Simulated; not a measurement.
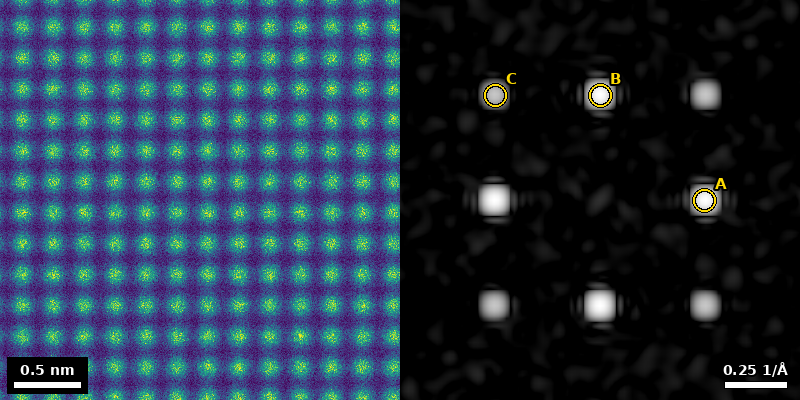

HAADF-like image of a crystal. The image is simulated as a sum over atoms of Z^1.7, blurred by a 1.30 Å probe (no channelling). The probe carries 15 % of its weight in a tail 2.5 times as wide. Shot noise was added.

The right panel is the modulus of the image's Fourier transform on a logarithmic scale.

**Which lattice spacings do the marked spots stand for, and what angle do A and B enclose?**

A: 2.3 Å, B: 2.3 Å, C: 1.6 Å; A and B enclose about 90°.

The crystal is Cr (Pm-3m, No. 221) along [001]; the spots are (-1 0 0), (0 -1 0) and (1 -1 0). Structure: the geometry given to an electronic-structure calculation, possibly off equilibrium; the starting structure was generated, so it need not be a known form of this composition.

Time and hardware: the calculation behind this (2 atoms in its input) took 27 s on 2 threads of Arm Neoverse V1. The host was shared with other jobs. The program was a development build.
